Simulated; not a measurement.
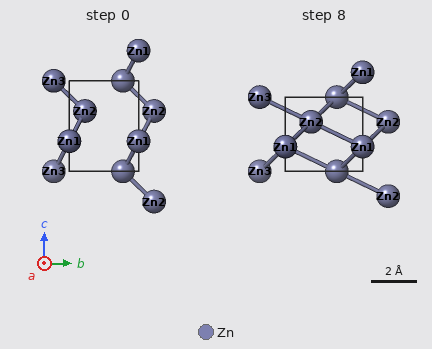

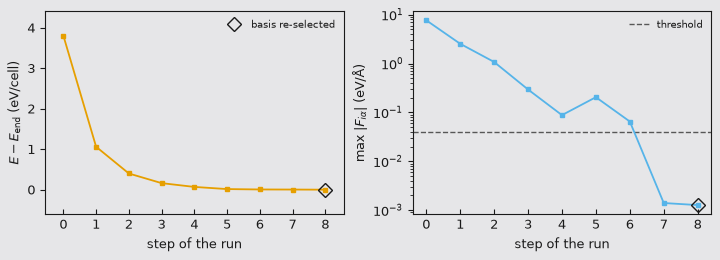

First and last geometry of a relaxation of solid Zn (built on the trigonal selenium_152 type) (coarse preliminary run), with the history of the run. Style: ball-and-stick. Shown: the cell of the calculation, along the a axis.

Case: trigonal selenium type (P3_121, No. 152).

Computed with an electronic-structure code, DFT r2SCAN, scalar-relativistic, plane waves, PAW. (plane-wave cutoff 500 eV; k-point mesh 6 × 6 × 4; occupations gaussian; smearing width 0.1 eV; no spin polarisation; cell and atoms relaxed; force threshold 0.04 eV/Å; at most 70 steps)

**What do the curves and the structures tell?**

It converged. Over 7 accepted moves (8 points after the start) the energy falls by 3.805 eV per cell of the calculation. Largest force component: 7.7 eV/Å at the start, 0.0013 eV/Å at the end. The pressure goes from 38.58 to −0.24 GPa. At 1 point the geometry stayed and the basis and grid were re-selected for the new cell (energy shift of 3.4 meV per cell of the calculation at most each time). The largest moves relative to the cell, 0.44 Å, are those of Zn1, Zn2 and Zn3. Zn2 goes along +b. The volume changes by +2.2 %, with a = b 3.615 → 4.035 Å (+11.6 %), c 4.101 → 3.364 Å (−18.0 %). Some distances before and after: Zn1–Zn2 1.965 → 2.585 Å, Zn1–Zn2 (another image) 2.845 → 2.586 Å. Among the angles between lasting bonds that change: Zn2–Zn1–Zn3 103.1° → 77.4°. The space group (tolerance 0.01 Å) goes from P3_121 (No. 152) to R-3m (No. 166). The run took roughly 80 core-seconds on a shared host.

Limits of the set-up: the k-point mesh may be coarse for a cell with partly filled bands.
